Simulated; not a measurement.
**Run report: GeSi, molecular dynamics (part 2 of 2)**

The same run, continued: GeSi (P6₃mc, 16 atoms in the cell); DFT, r2SCAN, plane waves, PAW, no spin polarisation; cutoff 500 eV, 3×3×2 k-mesh, Fermi–Dirac smearing of 0.146 eV. The structure was built on a prototype by a generator. The geometry comes from this level: r2SCAN. It belongs to a series of runs on one base structure; here: NVT, Nosé–Hoover thermostat at 1700 K.

Geometry of the input (Å; fractional positions):
```
7.8129  0.0000  0.0000
-3.9064  6.7661  0.0000
0.0000  0.0000  6.4478
Ge 0.1667  0.3333  0.0004
Ge 0.3333  0.1667  0.5004
Si 0.1667  0.3333  0.3746
Si 0.3333  0.1667  0.8746
Ge 0.1667  0.8333  0.0004
Ge 0.3333  0.6667  0.5004
Si 0.1667  0.8333  0.3746
Si 0.3333  0.6667  0.8746
Ge 0.6667  0.3333  0.0004
Ge 0.8333  0.1667  0.5004
Si 0.6667  0.3333  0.3746
Si 0.8333  0.1667  0.8746
Ge 0.6667  0.8333  0.0004
Ge 0.8333  0.6667  0.5004
Si 0.6667  0.8333  0.3746
Si 0.8333  0.6667  0.8746
```

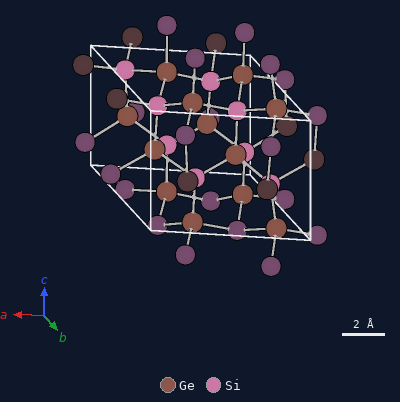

The geometry at step 18 of the log (ball-and-stick view of the cell of the calculation, seen at an oblique angle; neighbours outside the cell are drawn fainter).

```
SCF converged after 2 iterations
Free energy (F): -39533.521689 eV
Harris-Foulkes:  -39533.521689 eV  (|F-HF|=3.11e-9)
Internal energy: -39533.453032 eV  (E = F + TS)
E sigma→0 (E₀):  -39533.487360 eV
Entropy (-TS):   -0.068657 eV (-4.291 meV/atom)
Fermi energy:    7.788346 eV
--- Per-component energies (eV) ---
  E_band       = -1294.651800
  E_kinetic    = 1211.986082
  E_local      = -21255.222582  (includes V_loc(G=0)·N_el)
  E_nonlocal   = 3561.818996
  E_hartree    = 9355.717771
  E_xc         = -965.259358
  E_vxc        = -941.875545  (∫ρ·V_xc dr)
  E_paw        = -20430.372298  (= ΣΔE_a)
  E_vpaw       = -2628.937499  (= ΣTr[D̂ρ^β])
  E_aug_tail   = 0.000160  (compensation charges beyond the density's cutoff)
  E_vtau       = 46.142998  (kinetic-family band-sum trace: ∫τ·v_τ [+ j·A + Jᵃ·Aᵃ] dr)
  E_ewald      = -11002.824213
  E_core_change = -9.297590  (= ΣΔE_core)
  E_smearing   = -0.068657  (= −TS)
  E_closure    = 0.000000  (closes the sum)
  Σ components = -39533.521689   (vs F -39533.521689, Δ=0.00e0)
--- Forces (eV/Å), atoms counted from 1 ---
  atom   1  Ge    -0.85399490     1.06077981     0.11686479
  atom   2  Ge    -1.47290783    -0.93423803    -0.68735287
  atom   3  Si     0.42207979    -0.97526109     0.77267812
  atom   4  Si     1.47865592    -1.32315884     1.05707802
  atom   5  Ge     1.73136662     0.39823229    -0.29950237
  atom   6  Ge     0.11352922    -0.67860715    -0.71668615
  atom   7  Si    -1.63373254     0.99333493     0.74748730
  atom   8  Si    -0.15338423     1.05263927     0.96508831
  atom   9  Ge     1.08867495    -1.58784581     0.68701964
  atom  10  Ge     0.16661604    -0.61879879    -0.99287133
  atom  11  Si     1.36289123     0.78172083    -0.02273639
  atom  12  Si    -1.65249874     0.36356684    -1.05714320
  atom  13  Ge    -0.92096632    -0.78738202    -0.49517022
  atom  14  Ge    -1.14866411     1.13196392    -0.44669366
  atom  15  Si     1.95272716     0.35581288     0.51326123
  atom  16  Si    -0.48040531     0.76722974    -0.14132036
  max |Σ_I F_I| component: 1.31e-5 eV/Å
--- MD trajectory: 30 steps, t = 0.0 → 30.0 fs ---
  final state: T = 787.9 K   F+E_penalty+E_count = -39533.52168889 eV   E_kin = 1.527593 eV
  conserved energy: peak-to-peak 2.097e-3 eV (1.310e-4 eV/atom) over 30.0 fs
```

**File md.tsv**
```
# step	time_fs	lagrangian_ev	e_kin_ev	conserved_ev	temperature_k	n_scf	instantaneous_pressure_gpa	pulay_correction_pressure_gpa	volume_ang3	basis_selection	selection_volumetric_strain	selection_max_deviatoric_strain	pulay_correction_read	pulay_correction_kernel_widenings	a_ang	b_ang	c_ang	alpha_deg	beta_deg	gamma_deg	quantum_kinetic_energy_ev	gyration_radius_ang	target_temperature_k	e_deformation_potential
0	0.000000	-3.9535324940e4	3.2961299728e0	-3.9532028810e4	1700.0000	8	nan	nan	nan	nan	nan	nan	nan	nan	nan	nan	nan	nan	nan	nan	nan	nan	nan	0.0000000000e0
1	1.000000	-3.9535315549e4	3.2867504816e0	-3.9532028799e4	1695.1625	7	nan	nan	nan	nan	nan	nan	nan	nan	nan	nan	nan	nan	nan	nan	nan	nan	nan	0.0000000000e0
2	2.000000	-3.9535287876e4	3.2591129805e0	-3.9532028766e4	1680.9083	7	nan	nan	nan	nan	nan	nan	nan	nan	nan	nan	nan	nan	nan	nan	nan	nan	nan	0.0000000000e0
3	3.000000	-3.9535242451e4	3.2137525095e0	-3.9532028711e4	1657.5133	7	nan	nan	nan	nan	nan	nan	nan	nan	nan	nan	nan	nan	nan	nan	nan	nan	nan	0.0000000000e0
4	4.000000	-3.9535180144e4	3.1515473182e0	-3.9532028636e4	1625.4306	7	nan	nan	nan	nan	nan	nan	nan	nan	nan	nan	nan	nan	nan	nan	nan	nan	nan	0.0000000000e0
5	5.000000	-3.9535102150e4	3.0737015852e0	-3.9532028542e4	1585.2811	3	nan	nan	nan	nan	nan	nan	nan	nan	nan	nan	nan	nan	nan	nan	nan	nan	nan	0.0000000000e0
6	6.000000	-3.9535009966e4	2.9817210877e0	-3.9532028430e4	1537.8416	2	nan	nan	nan	nan	nan	nan	nan	nan	nan	nan	nan	nan	nan	nan	nan	nan	nan	0.0000000000e0
7	7.000000	-3.9534905355e4	2.8773829231e0	-3.9532028304e4	1484.0285	3	nan	nan	nan	nan	nan	nan	nan	nan	nan	nan	nan	nan	nan	nan	nan	nan	nan	0.0000000000e0
8	8.000000	-3.9534790321e4	2.7626995792e0	-3.9532028166e4	1424.8799	2	nan	nan	nan	nan	nan	nan	nan	nan	nan	nan	nan	nan	nan	nan	nan	nan	nan	0.0000000000e0
9	9.000000	-3.9534667059e4	2.6398773185e0	-3.9532028018e4	1361.5335	2	nan	nan	nan	nan	nan	nan	nan	nan	nan	nan	nan	nan	nan	nan	nan	nan	nan	0.0000000000e0
10	10.000000	-3.9534537916e4	2.5112691442e0	-3.9532027864e4	1295.2030	7	nan	nan	nan	nan	nan	nan	nan	nan	nan	nan	nan	nan	nan	nan	nan	nan	nan	0.0000000000e0
11	11.000000	-3.9534405336e4	2.3793237604e0	-3.9532027706e4	1227.1514	3	nan	nan	nan	nan	nan	nan	nan	nan	nan	nan	nan	nan	nan	nan	nan	nan	nan	0.0000000000e0
12	12.000000	-3.9534271806e4	2.2465313773e0	-3.9532027550e4	1158.6628	3	nan	nan	nan	nan	nan	nan	nan	nan	nan	nan	nan	nan	nan	nan	nan	nan	nan	0.0000000000e0
13	13.000000	-3.9534139802e4	2.1153675715e0	-3.9532027398e4	1091.0143	2	nan	nan	nan	nan	nan	nan	nan	nan	nan	nan	nan	nan	nan	nan	nan	nan	nan	0.0000000000e0
14	14.000000	-3.9534011732e4	1.9882360103e0	-3.9532027253e4	1025.4454	3	nan	nan	nan	nan	nan	nan	nan	nan	nan	nan	nan	nan	nan	nan	nan	nan	nan	0.0000000000e0
15	15.000000	-3.9533889873e4	1.8674107046e0	-3.9532027120e4	963.1289	2	nan	nan	nan	nan	nan	nan	nan	nan	nan	nan	nan	nan	nan	nan	nan	nan	nan	0.0000000000e0
16	16.000000	-3.9533776321e4	1.7549812036e0	-3.9532027002e4	905.1427	2	nan	nan	nan	nan	nan	nan	nan	nan	nan	nan	nan	nan	nan	nan	nan	nan	nan	0.0000000000e0
17	17.000000	-3.9533672938e4	1.6528038014e0	-3.9532026902e4	852.4441	3	nan	nan	nan	nan	nan	nan	nan	nan	nan	nan	nan	nan	nan	nan	nan	nan	nan	0.0000000000e0
18	18.000000	-3.9533581307e4	1.5624578268e0	-3.9532026821e4	805.8476	2	nan	nan	nan	nan	nan	nan	nan	nan	nan	nan	nan	nan	nan	nan	nan	nan	nan	0.0000000000e0
19	19.000000	-3.9533502696e4	1.4852099373e0	-3.9532026763e4	766.0065	3	nan	nan	nan	nan	nan	nan	nan	nan	nan	nan	nan	nan	nan	nan	nan	nan	nan	0.0000000000e0
20	20.000000	-3.9533438032e4	1.4219890277e0	-3.9532026727e4	733.3999	7	nan	nan	nan	nan	nan	nan	nan	nan	nan	nan	nan	nan	nan	nan	nan	nan	nan	0.0000000000e0
21	21.000000	-3.9533387888e4	1.3733728408e0	-3.9532026714e4	708.3258	4	nan	nan	nan	nan	nan	nan	nan	nan	nan	nan	nan	nan	nan	nan	nan	nan	nan	0.0000000000e0
22	22.000000	-3.9533352476e4	1.3395838750e0	-3.9532026722e4	690.8989	2	nan	nan	nan	nan	nan	nan	nan	nan	nan	nan	nan	nan	nan	nan	nan	nan	nan	0.0000000000e0
23	23.000000	-3.9533331659e4	1.3204974319e0	-3.9532026752e4	681.0550	3	nan	nan	nan	nan	nan	nan	nan	nan	nan	nan	nan	nan	nan	nan	nan	nan	nan	0.0000000000e0
24	24.000000	-3.9533324965e4	1.3156621208e0	-3.9532026801e4	678.5611	2	nan	nan	nan	nan	nan	nan	nan	nan	nan	nan	nan	nan	nan	nan	nan	nan	nan	0.0000000000e0
25	25.000000	-3.9533331623e4	1.3243271680e0	-3.9532026867e4	683.0302	3	nan	nan	nan	nan	nan	nan	nan	nan	nan	nan	nan	nan	nan	nan	nan	nan	nan	0.0000000000e0
26	26.000000	-3.9533350589e4	1.3454765949e0	-3.9532026946e4	693.9381	2	nan	nan	nan	nan	nan	nan	nan	nan	nan	nan	nan	nan	nan	nan	nan	nan	nan	0.0000000000e0
27	27.000000	-3.9533380596e4	1.3778678556e0	-3.9532027036e4	710.6441	3	nan	nan	nan	nan	nan	nan	nan	nan	nan	nan	nan	nan	nan	nan	nan	nan	nan	0.0000000000e0
28	28.000000	-3.9533420192e4	1.4200754417e0	-3.9532027136e4	732.4129	2	nan	nan	nan	nan	nan	nan	nan	nan	nan	nan	nan	nan	nan	nan	nan	nan	nan	0.0000000000e0
29	29.000000	-3.9533467784e4	1.4705367820e0	-3.9532027241e4	758.4387	3	nan	nan	nan	nan	nan	nan	nan	nan	nan	nan	nan	nan	nan	nan	nan	nan	nan	0.0000000000e0
30	30.000000	-3.9533521689e4	1.5275931791e0	-3.9532027348e4	787.8659	6	nan	nan	nan	nan	nan	nan	nan	nan	nan	nan	nan	nan	nan	nan	nan	nan	nan	0.0000000000e0
```

**Trajectory as extended XYZ (Å, eV, eV/Å), 6 of the 31 frames kept, from step=0 to step=30**
```
16
Lattice="7.8129 0.0000 0.0000 -3.9064 6.7661 0.0000 0.0000 0.0000 6.4478" Properties=species:S:1:pos:R:3:forces:R:3 step=0 time_fs=0.0 energy=-39535.32494 temperature=1700.0
Ge    0.0000    2.2554    0.0026    0.0000   0.0000  -0.0074
Ge    1.9532    1.1277    3.2265    0.0000   0.0000  -0.0074
Si    0.0000    2.2554    2.4154    0.0000   0.0000   0.0074
Si    1.9532    1.1277    5.6393    0.0000   0.0000   0.0074
Ge   -1.9532    5.6385    0.0026    0.0000   0.0000  -0.0074
Ge    0.0000    4.5108    3.2265    0.0000   0.0000  -0.0074
Si   -1.9532    5.6385    2.4154    0.0000   0.0000   0.0074
Si    0.0000    4.5108    5.6393    0.0000   0.0000   0.0074
Ge    3.9064    2.2554    0.0026    0.0000   0.0000  -0.0074
Ge    5.8597    1.1277    3.2265    0.0000   0.0000  -0.0074
Si    3.9064    2.2554    2.4154    0.0000   0.0000   0.0074
Si    5.8597    1.1277    5.6393    0.0000   0.0000   0.0074
Ge    1.9532    5.6385    0.0026    0.0000   0.0000  -0.0074
Ge    3.9064    4.5108    3.2265    0.0000   0.0000  -0.0074
Si    1.9532    5.6385    2.4154    0.0000   0.0000   0.0074
Si    3.9064    4.5108    5.6393    0.0000   0.0000   0.0074
16
Lattice="7.8129 0.0000 0.0000 -3.9064 6.7661 0.0000 0.0000 0.0000 6.4478" Properties=species:S:1:pos:R:3:forces:R:3 step=6 time_fs=6.0 energy=-39535.00997 temperature=1537.8
Ge    0.0183    2.2462    0.0080   -0.3651   0.5105   0.1778
Ge    1.9590    1.1443    3.2131   -0.8772  -0.5466  -0.2482
Si   -0.0256    2.3069    2.4002    0.2483  -0.4421   0.2711
Si    1.8747    1.1615    5.5890    0.9505  -0.7265   0.3146
Ge   -1.9967    5.6272   -0.0063    0.5017   0.1524  -0.4157
Ge    0.0212    4.5378    3.2483   -0.0023  -0.3678  -0.1686
Si   -1.8788    5.6028    2.3742   -0.8043   0.5131   0.4162
Si    0.0030    4.4828    5.6208   -0.0697   0.5869   0.4698
Ge    3.8568    2.2730   -0.0184    0.2629  -0.7526   0.1747
Ge    5.8565    1.1448    3.2661   -0.1013  -0.2374  -0.2470
Si    3.8501    2.2037    2.4057    0.8704   0.5727  -0.0463
Si    5.9062    1.1284    5.7025   -0.8288   0.1928  -0.4507
Ge    1.9763    5.6543    0.0193   -0.2406  -0.5033  -0.2686
Ge    3.9611    4.4684    3.2208   -0.4466   0.2682  -0.3721
Si    1.9182    5.6281    2.4133    1.0836   0.2513   0.3285
Si    3.9087    4.4697    5.6224   -0.1815   0.5283   0.0645
16
Lattice="7.8129 0.0000 0.0000 -3.9064 6.7661 0.0000 0.0000 0.0000 6.4478" Properties=species:S:1:pos:R:3:forces:R:3 step=12 time_fs=12.0 energy=-39534.27181 temperature=1158.7
Ge    0.0348    2.2395    0.0144   -0.7178   1.0149   0.4055
Ge    1.9607    1.1582    3.1987   -1.6885  -1.0062  -0.3390
Si   -0.0482    2.3531    2.3884    0.4076  -0.7843   0.4873
Si    1.8079    1.1864    5.5425    1.7763  -1.3161   0.4858
Ge   -2.0377    5.6166   -0.0171    0.9102   0.2592  -0.6592
Ge    0.0424    4.5631    3.2694   -0.0035  -0.6925  -0.2767
Si   -1.8142    5.5733    2.3379   -1.4690   0.8816   0.6578
Si    0.0052    4.4619    5.6080   -0.1359   0.9957   0.8490
Ge    3.8084    2.2870   -0.0385    0.4613  -1.4106   0.4125
Ge    5.8529    1.1607    3.3047   -0.1479  -0.4197  -0.4650
Si    3.8044    2.1590    2.3954    1.7124   1.1070  -0.1869
Si    5.9427    1.1314    5.7603   -1.5040   0.3136  -0.8519
Ge    1.9983    5.6678    0.0348   -0.4349  -0.8910  -0.4500
Ge    4.0136    4.4272    3.2134   -0.7450   0.4478  -0.5913
Si    1.8962    5.6208    2.4152    1.8937   0.5008   0.4738
Si    3.9088    4.4351    5.6062   -0.3150   0.9997   0.0485
16
Lattice="7.8129 0.0000 0.0000 -3.9064 6.7661 0.0000 0.0000 0.0000 6.4478" Properties=species:S:1:pos:R:3:forces:R:3 step=18 time_fs=18.0 energy=-39533.58131 temperature=805.8
Ge    0.0479    2.2376    0.0226   -0.9307   1.3344   0.5290
Ge    1.9544    1.1675    3.1826   -2.1589  -1.2500  -0.3968
Si   -0.0659    2.3897    2.3825    0.4811  -0.9932   0.6479
Si    1.7625    1.1953    5.5019    2.1976  -1.6405   0.6224
Ge   -2.0745    5.6072   -0.0310    1.2499   0.3372  -0.7036
Ge    0.0636    4.5852    3.2892    0.0090  -0.8729  -0.3825
Si   -1.7674    5.5545    2.3097   -1.8561   1.0741   0.7519
Si    0.0057    4.4531    5.6056   -0.1834   1.1987   1.0823
Ge    3.7621    2.2943   -0.0566    0.6367  -1.8231   0.6112
Ge    5.8487    1.1747    3.3410   -0.1153  -0.5360  -0.6597
Si    3.7796    2.1278    2.3829    2.1900   1.3823  -0.2847
Si    5.9609    1.1382    5.8077   -1.9006   0.3719  -1.1042
Ge    2.0182    5.6771    0.0482   -0.6021  -1.0842  -0.5440
Ge    4.0627    4.3882    3.2032   -0.9389   0.6219  -0.6659
Si    1.8973    5.6197    2.4228    2.3260   0.6317   0.5135
Si    3.9050    4.4125    5.5906   -0.4043   1.2476  -0.0167
16
Lattice="7.8129 0.0000 0.0000 -3.9064 6.7661 0.0000 0.0000 0.0000 6.4478" Properties=species:S:1:pos:R:3:forces:R:3 step=24 time_fs=24.0 energy=-39533.32496 temperature=678.6
Ge    0.0567    2.2419    0.0333   -0.9478   1.3395   0.4222
Ge    1.9379    1.1709    3.1645   -2.0653  -1.2033  -0.5380
Si   -0.0777    2.4142    2.3846    0.4836  -1.0567   0.7488
Si    1.7437    1.1843    5.4691    2.0667  -1.6303   0.8341
Ge   -2.1054    5.5994   -0.0483    1.5308   0.3909  -0.5713
Ge    0.0849    4.6033    3.3072    0.0495  -0.8581  -0.5367
Si   -1.7431    5.5488    2.2906   -1.9038   1.1016   0.7706
Si    0.0040    4.4589    5.6163   -0.1941   1.2100   1.1256
Ge    3.7188    2.2931   -0.0719    0.8395  -1.8803   0.7012
Ge    5.8439    1.1862    3.3743   -0.0052  -0.5972  -0.8365
Si    3.7811    2.1132    2.3669    2.0495   1.2582  -0.2164
Si    5.9559    1.1496    5.8418   -1.9481   0.3896  -1.1684
Ge    2.0353    5.6813    0.0591   -0.7606  -1.0481  -0.5598
Ge    4.1074    4.3520    3.1899   -1.0654   0.8443  -0.6139
Si    1.9268    5.6261    2.4368    2.3329   0.5783   0.5255
Si    3.8963    4.4051    5.5747   -0.4622   1.1615  -0.0871
16
Lattice="7.8129 0.0000 0.0000 -3.9064 6.7661 0.0000 0.0000 0.0000 6.4478" Properties=species:S:1:pos:R:3:forces:R:3 step=30 time_fs=30.0 energy=-39533.52169 temperature=787.9
Ge    0.0611    2.2526    0.0460   -0.8540   1.0608   0.1169
Ge    1.9117    1.1687    3.1437   -1.4729  -0.9342  -0.6874
Si   -0.0837    2.4260    2.3958    0.4221  -0.9753   0.7727
Si    1.7499    1.1533    5.4464    1.4787  -1.3232   1.0571
Ge   -2.1292    5.5935   -0.0682    1.7314   0.3982  -0.2995
Ge    0.1065    4.6173    3.3227    0.1135  -0.6786  -0.7167
Si   -1.7420    5.5565    2.2809   -1.6337   0.9933   0.7475
Si   -0.0001    4.4796    5.6409   -0.1534   1.0526   0.9651
Ge    3.6793    2.2831   -0.0840    1.0887  -1.5878   0.6870
Ge    5.8390    1.1949    3.4037    0.1666  -0.6188  -0.9929
Si    3.8076    2.1137    2.3483    1.3629   0.7817  -0.0227
Si    5.9271    1.1658    5.8616   -1.6525   0.3636  -1.0571
Ge    2.0488    5.6806    0.0673   -0.9210  -0.7874  -0.4952
Ge    4.1473    4.3198    3.1736   -1.1487   1.1320  -0.4467
Si    1.9849    5.6396    2.4573    1.9527   0.3558   0.5133
Si    3.8818    4.4117    5.5577   -0.4804   0.7672  -0.1413
```

**Summary**

```json
{"quantity": "outcome", "value": "finished"}
{"quantity": "mean temperature over the second half", "value": "759 K"}
{"quantity": "trajectory", "value": "30 steps, 30 fs"}
{"quantity": "ensemble", "value": "nvt_nose_hoover"}
{"quantity": "temperature in the input", "value": "1700 K"}
{"quantity": "time step", "value": "1.0 fs"}
{"quantity": "space group of the start (tolerance 0.01 Å)", "value": "P6₃mc (186)"}
{"quantity": "electrons treated", "value": "144"}
{"quantity": "potential energy (free energy of the electrons) (last step)", "value": "−39533.5217 eV"}
{"quantity": "Fermi energy (last step)", "value": "7.788 eV"}
{"quantity": "largest force (length of the vector) (last step)", "value": "2.248 eV/Å"}
{"quantity": "wall time", "value": "7.2 min (CPU time 28 min)"}
{"quantity": "peak memory", "value": "2 GiB"}
```

**Notes**

The k-point mesh may be coarse for a cell of this size, so the results may not be converged. So short a trajectory is not equilibrated. The mean temperature stays far from the 1700 K of the thermostat over the second half: the run isn't equilibrated.

Hardware: 4 threads of Arm Neoverse V1. The host was shared, and the program was a development build.
